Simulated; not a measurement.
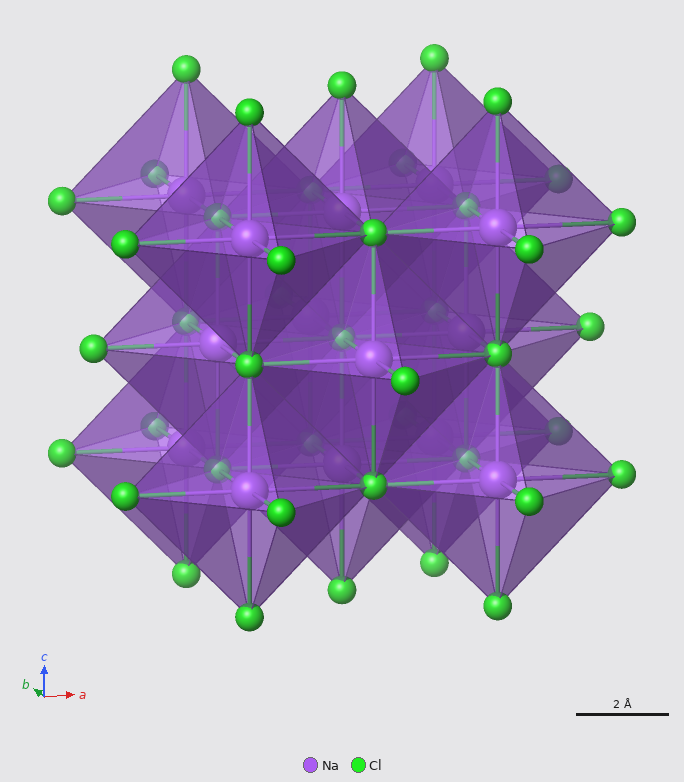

**Figure 1.** The structure (polyhedral view of the cell 4 times as large as that of the calculation, set on its symmetry axes, seen slightly off an axis; polyhedra are completed across the faces of the cell). An atom can appear more than once, as a periodic image.

NaCl: GW calculation

NaCl (2 atoms in the cell), computed with G0W0 on PBE, plane waves, PAW, no spin polarisation.

The structure was built on a prototype by a generator. The geometry comes from this level: r2SCAN (a point of a series of strains).

**Log**
```
Engine: dft, x86_64-unknown-linux-gnu
Pseudopotentials: kind: paw
Pseudopotential: Na, paw, valence charge 9, recommended cutoff 420 eV (normal), Na.paw
Pseudopotential: Cl, paw, valence charge 7, recommended cutoff 420 eV (normal), Cl.paw
Functional definition: PBE
  parameter kappa = 0.804
  parameter beta = 0.06672455060314922
  exchange = pbe_x(kappa = kappa, mu = beta*pi^2/3)
  correlation = pbe_c(beta = beta)
Crystal: 2 atoms, lattice volume = 44.031 Å³
Basis set: ecut = 420 eV, 869 PW (Γ)
Bands: 12, of which v1, the nominal top of the filled ones, is band 8 counted from 1 (7 counted from 0)
Symmetry: 48 space group operations
Space group: Fm-3m (ITA 225), of the structure as read, at distance tolerance 3.5e-5 Å
k-points: 8 of 64
Non-local potential: Na, projectors of the file, l = 0: 3, l = 1: 2, l = 2: 1
Non-local potential: Cl, projectors of the file, l = 0: 2, l = 1: 2, l = 2: 2
PAW form: soft (Blöchl's): semilocal exchange-correlation on the pseudo side does not see the compensation charge
PAW one-centre angular grid: Na, 110 points (default); XC on 64 Gauss nodes
PAW one-centre angular grid: Cl, 110 points (default); XC on 64 Gauss nodes
Initial density: superposition of atomic densities (neutral atoms: chi_scale 0, normalization atom), corrected by the library's trained network
Initial wavefunctions: pseudopotential atomic-orbital guess
Functional: x = pbe(κ = 0.804, μ = 0.2195149727645171), c = pbe(β = 0.06672455060314922)
SCF iter   1: F=—  HF=-2569.545089 eV  |F-HF|=—  |Δ(HF+E_count)|=         —  Δρ=1.01e-3  dr2=6.51e-4  ethr=1.77e-3  ⟨swp⟩=4.9  Hψ=486  notcnv=0  defer=11
preconditioner: auto → none  [insulator: Δε(μ)=5.178 eV  Ē_g=20.996 eV  n_scr=14 (ndim 8)  ℏωp=20.9 eV  f_vac=0.031  ε∞_Penn≈2.0]
SCF iter   2: F=—  HF=-2569.545232 eV  |F-HF|=—  |Δ(HF+E_count)|=   1.43e-4  Δρ=1.08e-3  dr2=7.67e-4  ethr=4.07e-6  ⟨swp⟩=2.1  Hψ=236  notcnv=0  defer=13
SCF iter   3: F=—  HF=-2569.545020 eV  |F-HF|=—  |Δ(HF+E_count)|=   2.12e-4  Δρ=5.19e-4  dr2=1.84e-4  ethr=4.07e-6  ⟨swp⟩=2.1  Hψ=122  notcnv=0  defer=13
SCF iter   4: F=—  HF=-2569.544964 eV  |F-HF|=—  |Δ(HF+E_count)|=   5.66e-5  Δρ=1.92e-4  dr2=2.61e-5  ethr=1.15e-6  ⟨swp⟩=2.2  Hψ=116  notcnv=0  defer=4
SCF iter   5: F=—  HF=-2569.544956 eV  |F-HF|=—  |Δ(HF+E_count)|=   7.70e-6  Δρ=4.98e-5  dr2=1.65e-6  ethr=1.63e-7  ⟨swp⟩=2.0  Hψ=123  notcnv=0
SCF iter   6: F=—  HF=-2569.544956 eV  |F-HF|=—  |Δ(HF+E_count)|=   2.68e-7  Δρ=3.18e-5  dr2=7.24e-7  ethr=1.03e-8  ⟨swp⟩=1.0  Hψ=96  notcnv=0
SCF iter   7: F=—  HF=-2569.544956 eV  |F-HF|=—  |Δ(HF+E_count)|=   1.72e-7  Δρ=1.64e-5  dr2=1.89e-7  ethr=4.53e-9  ⟨swp⟩=1.1  Hψ=100  notcnv=0
SCF iter   8: F=-2569.544955 eV  HF=-2569.544955 eV  |F-HF|=9.15e-9  |Δ(HF+E_count)|=   5.66e-8  Δρ=4.26e-6  dr2=1.26e-8  ethr=6.25e-10  ⟨swp⟩=4.8  Hψ=371  notcnv=0
SCF 1 converged in 8 iterations: F = -2569.544955 eV  dr2 = 1.26e-8
  greatest PAW one-centre occupation: 0.999 electrons in one spin orbital (limit 2), on the Na atom at site 0 (counted from 0), in its partial waves of l = 0
NSCF: frozen V_eff on 8 k-points
the band table was solved once the SCF had ended and its energy, with any forces and stress, was formed, with the checks that follow a solve (585 applications of the Hamiltonian). They found nothing against the state; the energy, forces and stress were not computed again (output.eigenvalues in the input reference)
NSCF: frozen V_eff on 8 k-points
G₀W₀ screening: q 1/8
G₀W₀ screening: q 1/8 (q-point 5)
G₀W₀ screening: q 3/8 (q-point 6)
G₀W₀ screening: q 3/8 (q-point 2)
G₀W₀ screening: q 5/8 (q-point 4)
G₀W₀ screening: q 5/8 (q-point 8)
G₀W₀ screening: q 7/8 (q-point 3)
G₀W₀ screening: q 7/8
G₀W₀ self-energy: k 1/7
G₀W₀ self-energy: k 2/7
G₀W₀ self-energy: k 3/7
G₀W₀ self-energy: k 4/7
G₀W₀ self-energy: k 5/7
G₀W₀ self-energy: k 6/7
G₀W₀ self-energy: k 7/7
NSCF: frozen V_eff on 1 k-points
SCF converged after 8 iterations
Free energy (F): -2569.544955 eV
Harris-Foulkes:  -2569.544955 eV  (|F-HF|=9.15e-9)
Internal energy: -2569.544955 eV  (E = F + TS)
E sigma→0 (E₀):  -2569.544955 eV
Fermi energy:    1.249546 eV
--- Per-component energies (eV) ---
  E_band       = -232.291625
  E_kinetic    = 283.319736
  E_local      = -1520.684033  (includes V_loc(G=0)·N_el)
  E_nonlocal   = 143.614626
  E_hartree    = 535.866871
  E_xc         = -147.181135
  E_vxc        = -173.506766  (∫ρ·V_xc dr)
  E_paw        = -922.548525  (= ΣΔE_a)
  E_vpaw       = -36.770759  (= ΣTr[D̂ρ^β])
  E_aug_tail   = 0.000069  (compensation charges beyond the density's cutoff)
  E_ewald      = -941.932564
  E_smearing   = -0.000000  (= −TS)
  E_closure    = -0.000000  (closes the sum)
  Σ components = -2569.544955   (vs F -2569.544955, Δ=0.00e0)
--- Band table (eV; the first three rows and the last of 8) ---
  k-point 0: bands = ["-47.6286", "-19.5399", "-19.5399", "-19.5399", "-11.4484", "1.2495", "1.2495", "1.2495", "6.4279", "12.2981", "12.2981", "12.2981"]
  k-point 1: bands = ["-47.6282", "-19.5560", "-19.5411", "-19.5411", "-11.2772", "0.1233", "1.1087", "1.1087", "7.9056", "11.2676", "12.5879", "12.5879"]
  k-point 2: bands = ["-47.6277", "-19.5717", "-19.5422", "-19.5422", "-11.0954", "-0.7279", "0.9764", "0.9764", "8.5381", "12.0293", "12.1764", "12.1764"]
  k-point 7: bands = ["-47.6275", "-19.5551", "-19.5551", "-19.5510", "-11.0284", "0.0277", "0.0277", "0.4740", "10.1209", "10.9674", "10.9674", "12.6502"]
--- G₀W₀: contour deformation, 6 samples at zero and on the imaginary axis and 2 off it, 64 q-points, 183 empty bands' worth ---
  eigenvalues of the whole cell's RPA ε∞ on this k-mesh (on a slab, of 1 + 4πα/V) = 2.3815, 2.3815, 2.3815; static W/v taken at q = 0 is 0.419904
  bands read: the sum over 191 bands ends inside a degenerate multiplet in 4 slots, whose members it reads at an even weight; the widest, k=0: bands 190 to 192 (counted from 1) at 2/3 each
  gw.qp_kpoints: band_edges: 7 of 8 stored k-points solved, in 1 pass; an edge of the gap read off the rows below is read off those points alone
    valence top: of the k-points left out ik 7 came nearest to being solved in a further pass, in band 8 (counted from 1, as in the quasiparticle table): it holds the edge there only if its correction is more favourable than any solved in that band by at least 0.776 eV; those differ by 0.098 eV
    conduction bottom: of the k-points left out ik 7 came nearest to being solved in a further pass, in band 9 (counted from 1, as in the quasiparticle table): it holds the edge there only if its correction is more favourable than any solved in that band by at least 3.693 eV; those differ by 0.329 eV
    ik  band        ε_KS         Σx   Σc(E_QP)       V_xc       Z   E_QP_lin       E_QP  E_QP is
     0     7      1.2495   -21.1961     2.3930   -16.8263  0.7986    -0.7726    -0.7272  root
     0     8      1.2495   -21.1961     2.3930   -16.8263  0.7986    -0.7726    -0.7272  root
     0     9      6.4279    -5.2877    -3.2458    -9.3376  0.8574     7.2367     7.2320  root
     0    10     12.2981    -3.7273    -3.6380    -8.5446  0.8444    13.4915    13.4773  root
     1     7      1.1087   -21.0004     2.4222   -16.5771  0.7980    -0.9401    -0.8925  root
     1     8      1.1087   -21.0004     2.4222   -16.5771  0.7980    -0.9401    -0.8925  root
     1     9      7.9056    -5.7833    -3.3279   -10.0030  0.8502     8.8038     8.7974  root
     1    10     11.2676    -4.4167    -3.5884    -9.0414  0.8409    12.3150    12.3039  root
     2     7      0.9764   -20.8367     2.4540   -16.3579  0.7973    -1.0984    -1.0485  root
     2     8      0.9764   -20.8367     2.4540   -16.3579  0.7973    -1.0984    -1.0485  root
     2     9      8.5381    -4.3281    -3.2389    -8.4194  0.8554     9.3963     9.3905  root
     2    10     12.0293    -6.9148    -4.0565   -12.1709  0.8166    13.2488    13.2287  root
     3     7      0.9230   -20.8236     2.4640   -16.3311  0.7975    -1.1558    -1.1055  root
     3     8      0.9230   -20.8236     2.4640   -16.3311  0.7975    -1.1558    -1.1055  root
     3     9      8.4176    -6.1943    -3.4221   -10.5945  0.8466     9.4038     9.3957  root
     3    10     10.3294    -3.1752    -3.3577    -7.4464  0.8531    11.2502    11.2429  root
     4     7      0.4609   -20.1620     2.5422   -15.5302  0.7962    -1.6861    -1.6288  root
     4     8      0.7993   -20.6893     2.4957   -16.1434  0.7968    -1.3033    -1.2508  root
     4     9      9.4457    -4.6377    -3.3793    -9.0111  0.8512    10.4484    10.4399  root
     4    10     10.5546    -5.3141    -3.5579   -10.0235  0.8431    11.7188    11.7060  root
     5     7      0.4355   -20.1540     2.5521   -15.5078  0.7962    -1.7165    -1.6587  root
     5     8      0.9744   -20.8308     2.4513   -16.3558  0.7973    -1.0990    -1.0492  root
     5     9      9.5330    -5.6982    -3.4875   -10.1643  0.8430    10.5205    10.5116  root
     5    10     10.9493    -4.5893    -3.5212    -9.1070  0.8412    11.9558    11.9459  root
     6     7      0.6358   -20.5805     2.5395   -15.9666  0.7961    -1.4936    -1.4385  root
     6     8      0.6358   -20.5805     2.5395   -15.9666  0.7961    -1.4936    -1.4385  root
     6     9      8.8155    -4.7307    -3.3617    -9.2252  0.8574     9.9585     9.9482  root
     6    10      9.2801    -3.1569    -3.2115    -7.2122  0.8574    10.1296    10.1239  root
```

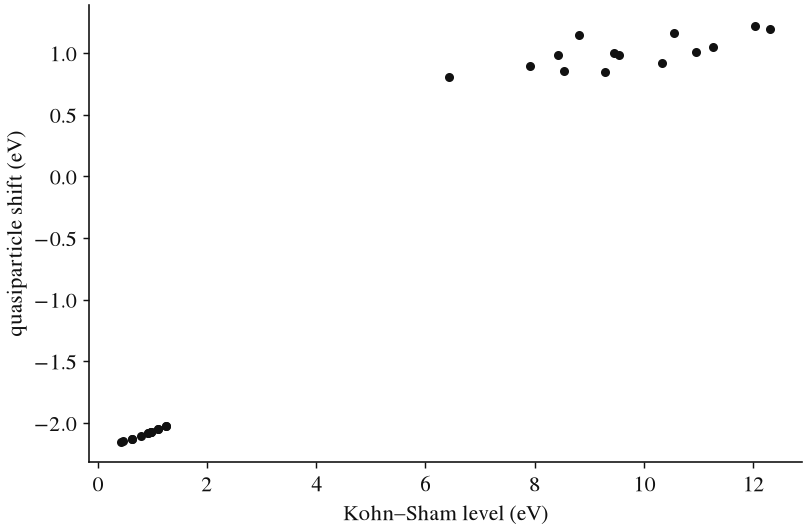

**Figure 2.** Quasiparticle corrections (linearised) against the Kohn–Sham levels, for the bands and k-points computed. On this mesh the gap goes from 5.18 to 7.96 eV.

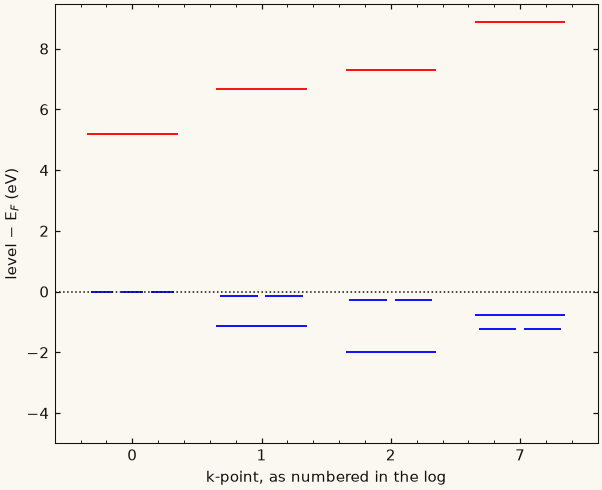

**Figure 3.** Kohn–Sham levels near the Fermi level (dotted) at the few k-points that the log prints; levels within 0.02 eV of each other stand side by side. Among these points the highest filled and lowest empty levels are 5.18 eV apart, which is the gap on the mesh.

This output came from the following input.

**The input**
```yaml
crystal:
  lattice:
    - [0.0, 2.8026988254, 2.8026988254]
    - [2.8026988254, 0.0, 2.8026988254]
    - [2.8026988254, 2.8026988254, 0.0]
  atoms:
    - { symbol: Na, position: [0.0, 0.0, 0.0] }
    - { symbol: Cl, position: [0.5, 0.5, 0.5] }
kpoints:
  mp_grid: { grid: [4, 4, 4] }
hamiltonian:
  xc: pbe
scf:
  occupations: { method: fixed }
gw:
  n_empty_bands: 183
  ecut_chi: 150
  qp_bands: [v2, c2]
  qp_kpoints: band_edges
  screening: { model: contour_deformation }
```

**Summary**

- outcome: converged
- space group (tolerance 0.01 Å): Fm-3m (225)
- electrons treated: 16
- free energy: −2569.5450 eV
- Fermi energy: 1.250 eV
- gap on the k-point mesh: 5.18 eV
- quasiparticle gap on the mesh: 7.96 eV
- hardware: 1 × NVIDIA H100 80GB HBM3, 2 threads of AMD EPYC (Zen 3), 1656 GiB of memory available, shared host
- wall time: 7.4 s (CPU time 4.4 s)
- peak memory: 1.3 GiB

**Notes**

The GW levels are not extrapolated in basis or mesh.
